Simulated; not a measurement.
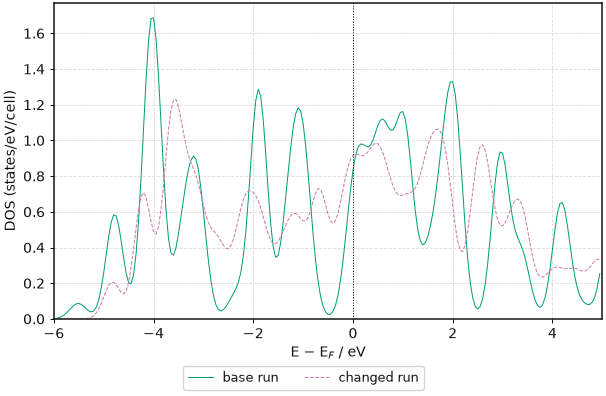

Densities of states of two runs on Bi, space group Fm-3m (No. 225), 1 atom in the cell, each from its own Fermi level, built from the levels of each run's k mesh with Gaussians 0.4 eV wide, which blur the band edges.

Base run: DFT with r2SCAN, PAW plane waves, no spin polarisation, 6×6×6 k mesh, 500 eV cutoff, Gaussian smearing of 0.19 eV.

The second run changes kpoints.mp_grid.grid from [6, 6, 6] to [9, 9, 9], hamiltonian.xc from r2scan to revpbe and scf.n_extra_bands from the default to 32.

### What do the changes do to the electronic structure?

Both runs have no gap on their mesh. The finer mesh has more levels, so its curve is smoother.

On the base run: The structure was built from a prototype or by substitution, so it need not be a known phase. Spin-orbit coupling is left out, which matters for Bi.

Of two timed runs behind this, the shorter took 1.7 s of wall time and the longer 2.9 s, on one thread of Arm Neoverse V1. The hosts were shared, and the program was a development build.
